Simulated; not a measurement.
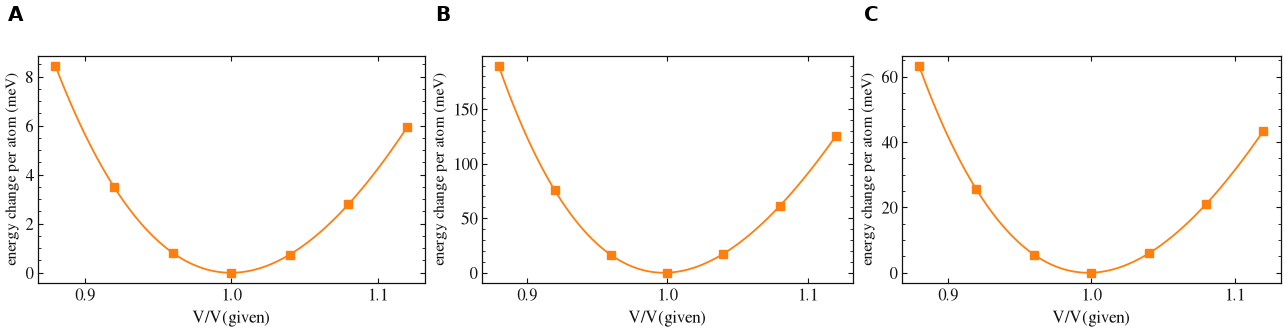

Each panel shows the energy change per atom against V/V(given) for one of these solids: Al, Pm-3m (No. 221), 20.2 Å³/atom; Na, Fd-3m (No. 227), 54.2 Å³/atom; Rh, Im-3m (No. 229), 14.5 Å³/atom.

Calculation: plane-wave DFT, scalar-relativistic PAW made under PBE with cores redone for the functional, no dispersion; the given relaxed cell is scaled uniformly, energy at zero smearing counts from the unscaled cell, pressure at the given Fermi-Dirac smearing is positive in compression. Level: PBE, no spin polarisation.

**Which panel belongs to which solid?**

A is Na (energy change per atom from 0.00 meV to 8.44 meV, V0 54.22 Å³/atom, B0 2.88 GPa); B is Rh (energy change per atom from 0 meV to 190 meV, V0 14.47 Å³/atom, B0 233 GPa); C is Al (energy change per atom from 0.00 meV to 63.25 meV, V0 20.12 Å³/atom, B0 57.2 GPa).

Cost: 21 timed runs behind this (PBE equation of state) took 0.9 to 4 s of wall time each (median 2.5 s), on one thread of Intel Xeon Platinum 8259CL (Skylake/Cascade Lake). The hosts were shared, and the program was a development build.
